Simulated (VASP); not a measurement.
## Energy of PbS along a strain of the cell

System: PbS (2 atoms in the cell).
Method: DFT, r2SCAN, plane waves, PAW (VASP 6.6.1).

The 5 runs differ only in the geometry, by a strain of the cell at fixed fractional positions. Against run 3, the strain is εxx = η, εyy = η and εzz = −0.25 η. The structure was built on a prototype by a generator. The geometry comes from this level: r2SCAN (a point of a series of strains).

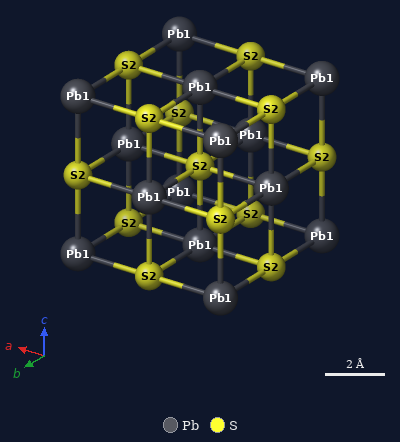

Figure 1. The structure of run 3 (ball-and-stick view of the cell 4 times as large as that of the calculation, set on its symmetry axes, seen at an oblique angle; atoms are numbered from 1 in the order of the input). An atom can appear more than once, as a periodic image.

**INCAR of run 3**
```
ENCUT = 520.000000
SIGMA = 0.010000
EDIFF = 1.00e-07
ALGO = Normal
METAGGA = R2SCAN
PREC = Accurate
IBRION = -1
ISIF = 2
ISMEAR = 0
NBANDS = 17
NELM = 120
NSW = 0
LASPH = .TRUE.
LCHARG = .TRUE.
LELF = .TRUE.
LWAVE = .FALSE.
LREAL = .FALSE.
```

**KPOINTS of run 3**
```
KPOINTS created by Atomic Simulation Environment
0
Gamma
8 8 8
0 0 0
```

**KPOINTS_OPT of run 3**
```
special points
7
Reciprocal
0.0000000000 0.0000000000 0.0000000000 1
0.5000000000 0.0000000000 0.5000000000 1
0.6250000000 0.2500000000 0.6250000000 1
0.3750000000 0.3750000000 0.7500000000 1
0.5000000000 0.5000000000 0.5000000000 1
0.5000000000 0.2500000000 0.7500000000 1
0.0000000000 0.0000000000 0.5000000000 1
```

**POSCAR of run 3**
```
Pb S
 1.0000000000000000
     0.0000000000000000    2.9872326761987287    2.9872326761987287
     2.9872326761987287   -0.0000000000000000    2.9872326761987287
     2.9872326761987287    2.9872326761987287   -0.0000000000000000
 Pb  S
   1   1
Cartesian
  0.0000000000000000  0.0000000000000000  0.0000000000000000
  2.9872326761987287  2.9872326761987287  2.9872326761987287
```

Command:
```bash
mpirun -np 1 vasp_std
```

Run 2 differs from it as follows:
```diff
-     0.0000000000000000    2.9872326761987287    2.9872326761987287
-     2.9872326761987287   -0.0000000000000000    2.9872326761987287
-     2.9872326761987287    2.9872326761987287   -0.0000000000000000
+     0.0000000000000000    2.9274880227000000    3.0017010121999999
+     2.9274880227000000    0.0000000000000000    3.0017010121999999
+     2.9274880227000000    2.9274880227000000    0.0000000000000000
-  2.9872326761987287  2.9872326761987287  2.9872326761987287
+  2.9274880227000000  2.9274880227000000  3.0017010121999999
```

**Results, with one run withheld**

```tsv
run	strain parameter η (%)	free energy per atom, from the lowest run given (meV)	pressure (GPa)
1	−3.0025	26.01	3.70
2	−1.9984	?	?
3	0.0000	0.00	−0.02
4	2.0009	9.09	−1.79
5	4.0000	34.07	−3.12
```

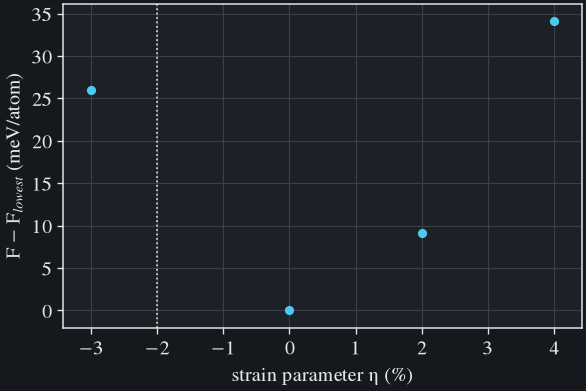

Figure 2. Free energy per atom of the runs given; the dotted line marks run 2.

Fit the runs given and predict run 2.

A quadratic polynomial in the coordinate, fitted to the 4 runs given, misses them by at most 1.00 meV per atom. With x = η − 0.7496, it reads F = 1.3123 + 2.4273 x + 2.3877 x² (meV per atom). At run 2 it gives 12.67 meV per atom, and the run itself gives 11.21. The fit has its minimum at η = 0.2413 %. The fit misses that run by 1.46 meV per atom.

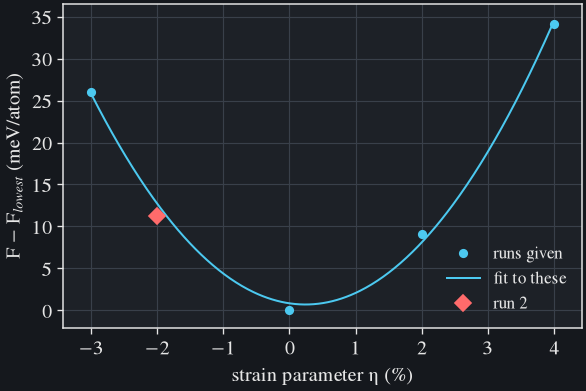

Figure 3. The fit and the withheld run.

**OSZICAR and lines of OUTCAR (run 2)**
```
N       E                     dE             d eps       ncg     rms          rms(c)
DAV:   1     0.101152708618E+03    0.10115E+03   -0.99096E+03  2006   0.126E+03
DAV:   2    -0.582789124584E+02   -0.15943E+03   -0.15349E+03  2119   0.320E+02
DAV:   3    -0.703457500892E+02   -0.12067E+02   -0.11852E+02  2673   0.938E+01
DAV:   4    -0.706520740752E+02   -0.30632E+00   -0.30604E+00  2567   0.159E+01
DAV:   5    -0.706632043142E+02   -0.11130E-01   -0.11129E-01  3123   0.293E+00    0.483E+00
DAV:   6    -0.655822288395E+02    0.50810E+01   -0.21454E+00  2468   0.252E+01    0.377E+00
DAV:   7    -0.655743870208E+02    0.78418E-02   -0.30182E-01  2470   0.443E+00    0.244E+00
[...]
       N       E                     dE             ncg
DAV:   1     0.246870021450E+04   -0.35115E+04      238
DAV:   2     0.137865251865E+04   -0.10900E+04      255
DAV:   3     0.130204155874E+04   -0.76611E+02      327
DAV:   4     0.130021350134E+04   -0.18281E+01      308
DAV:   5     0.130014615450E+04   -0.67347E-01      361
DAV:   6     0.130014513116E+04   -0.10233E-02      332
DAV:   7     0.130014511476E+04   -0.16400E-04      377
DAV:   8     0.130014511457E+04   -0.19216E-06      284
DAV:   9     0.130014511457E+04   -0.21932E-08      266
[... from OUTCAR:]
   NELECT =      20.0000    total number of electrons
 E-fermi :   6.0025
  free  energy   TOTEN  =       -65.5897882807 eV
  energy  without entropy=      -65.5897882807  energy(sigma->0) =      -65.58978828
```

Notes: Spin–orbit coupling is left out, which matters for Pb.

Cost: 5 timed runs behind this (r2SCAN single point; inputs of 2 atoms) took 63 s to 2.4 min of wall time each (median 2 min), on one MPI rank of Intel Xeon Platinum 8488C. The hosts were shared with other jobs.
